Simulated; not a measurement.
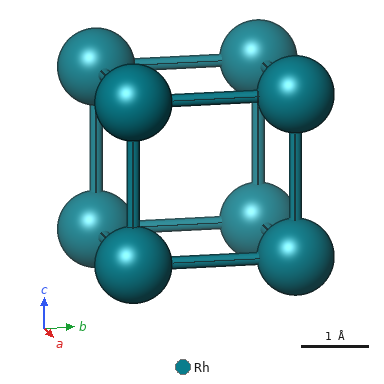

Ball-and-stick representation of a periodic structure, projected slightly off an axis. The frame is the conventional unit cell; atoms at its boundary are shown with their periodic copies.

Cell dimensions are a = 2.499 Å, b = 2.499 Å, c = 2.499 Å, α = 90.00°, β = 90.00°, γ = 90.00°.

> What is the cell content?

1 (rhodium), counting shared atoms by their share.

> Determine the space group.

Pm-3m (No. 221), with Rh on 1a.

> Identify the structure type.

Simple cubic (α-Po type).

> Is the bonded network molecular, chain-like, layered or three-dimensional?

The bonds build a three-dimensional framework.

The starting point was a textbook structure type filled with this element (whether it is the usual form wasn't checked). It was relaxed with the program, DFT PBEsol, scalar-relativistic, plane waves, PAW.

Run time: the PBEsol cell relaxation behind this needed 22 s (wall time) on one thread (processor not recorded). The program was a development build.
